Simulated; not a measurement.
# TaN: what the fields show

```
Ta N
1.0
     4.75678    0.00000    0.00000
     0.00000    0.00000   -4.75678
     0.00000    4.75678    0.00000
Ta N
4 4
Direct
  0.50000 0.50000 0.00000
  0.00000 0.50000 0.50000
  0.00000 0.00000 0.00000
  0.50000 0.00000 0.50000
  0.25000 0.75000 0.25000
  0.75000 0.75000 0.75000
  0.75000 0.25000 0.25000
  0.25000 0.25000 0.75000
```

Space group F-43m; a generated structure, not necessarily the stable one; built by placing these elements on a known structure type.

These are results of Kohn-Sham DFT of a periodic cell, PBE, built-in PAW, not measurements.

In a PAW calculation such maps are meaningful between the atoms, not at the nuclei.

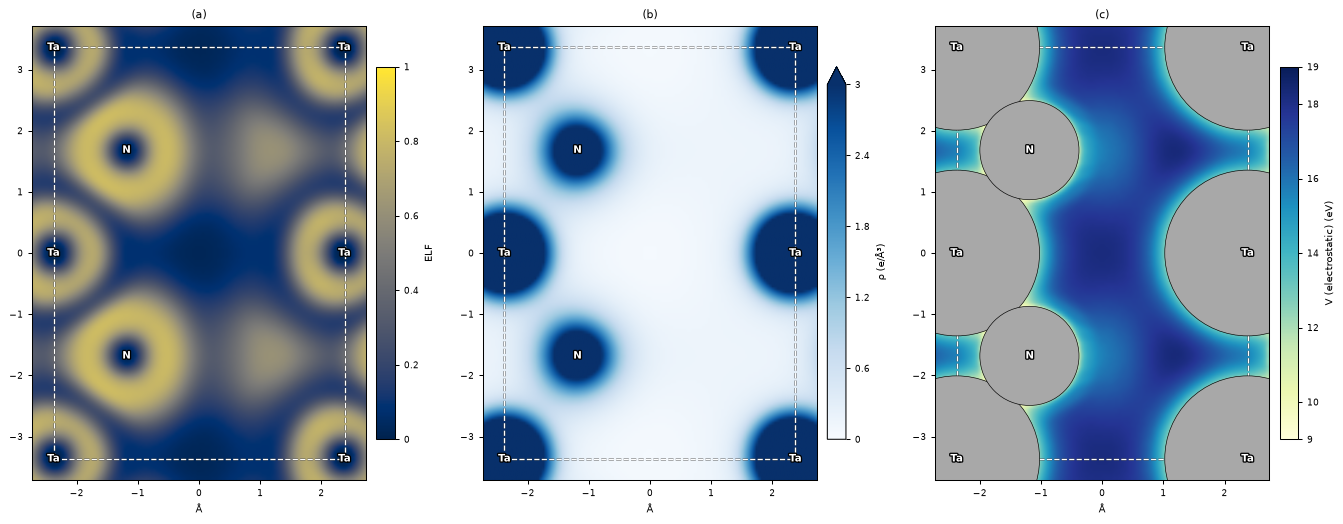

Figure 1. (a) ELF; (b) valence pseudo-density; (c) electrostatic potential (local pseudopotential plus Hartree) felt by an electron on the (101) plane of the conventional cell. Grey discs cover the atomic cores in the potential map.

Describe what can be read from this map.

The section cuts through Ta and N sites.
Ta–N (2.06 Å): ρ at the midpoint is about 0.81 e/Å³; the ELF peaks at about 0.80 in the valence shell of N, 0.6 Å from its nucleus, and drops to about 0.25 between the two atoms (no shared electron pair shows on this line).
Between the atoms the lowest density in this plane is 0.05 e/Å³.
The features right at Ta lie inside the PAW spheres, where the map follows smoothed inner orbitals and isn't to be read closely.
Outside the cores the potential energy rises away from the atoms and is highest about 2.1 Å from the nearest atoms; its zero is arbitrary.

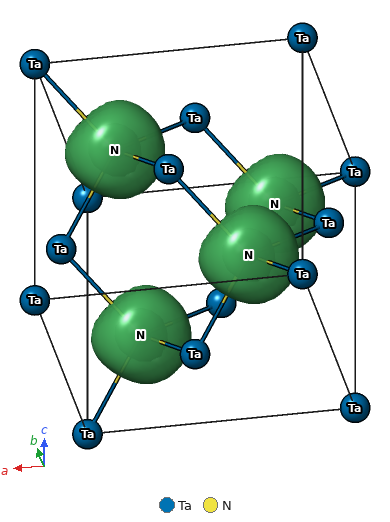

Figure 2. Isosurface of the electron localisation function at 0.7 (green), seen at an oblique angle. Core shells and regions of very low density are left out. Sticks mark near contacts.

What do the ELF domains correspond to?

The ELF exceeds this value in four regions wrapped around N (the valence shell of each), counted in one cell of 8 atoms. Any copies at cell faces, edges or corners count once.

Does the calculation give a band gap?

It has no gap at the Fermi level in this calculation; for some compounds with open d or f shells that is a failure of the functional, or of the magnetic order tried, and not a property.

The PBE cell relaxation behind this (2 atoms in its input) took 9.5 s of wall time on 2 threads of Intel Xeon at 2.7 GHz, with a peak memory of 0.34 GiB. Command: `dft run input.yaml --threads 2 --pin off --max-ram 5632MiB --backend cpu --events-out ev --progress --plain --runs-dir out`. The host was shared, and the program was a development build.
